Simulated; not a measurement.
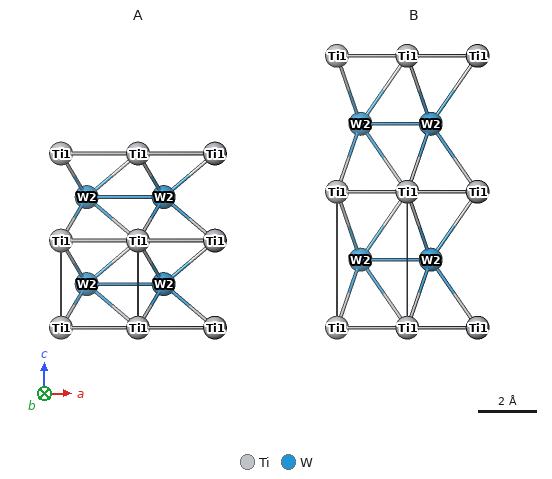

Two geometries of crystalline TiW (a generated structure, set up in P-6m2) (coarse preliminary run), drawn at one scale. One is the start of a relaxation, the other its converged end. Style: ball-and-stick. Shown: the cell of the calculation, repeated 2 × 1 × 2 with one cell outlined, along the b axis.

Level of theory: DFT PBE, scalar-relativistic, plane waves, PAW. (plane-wave cutoff 420 eV; k-point mesh 6 × 6 × 6; occupations gaussian; smearing width 0.1 eV; no spin polarisation; cell and atoms relaxed; force threshold 0.04 eV/Å; at most 70 steps)

Which geometry has the lower energy?

Answer. Structure B is the relaxed one. No atom moves by more than 0.005 Å relative to the cell. Cell: a = b 3.113 → 2.842 Å (−8.7 %), c 3.048 → 4.759 Å (+56.1 %). Volume +30.2 %. Some distances before and after: W2–W2 3.048 → 4.759 Å, Ti1–Ti1 3.048 → 4.759 Å, Ti1–W2 2.356 → 2.890 Å, W2–W2 (another image) 3.113 → 2.842 Å. The space group stays P-6m2 (No. 187). Over 16 accepted moves (20 points after the start) the energy falls by 1464 meV per atom. All forces vanish by symmetry, so only the cell relaxes. The pressure goes from 90.11 to 0.03 GPa. The line search rejected the trial step at point 15 of the run, counted from 0. At 3 points the geometry stayed and the basis and grid were re-selected for the new cell (energy shift of 58.2 meV per atom at most each time). The run took 46 s on 1 thread of Intel(R) Xeon(R) Processor @ 2.70GHz (shared host), peak memory 0.35 GiB.
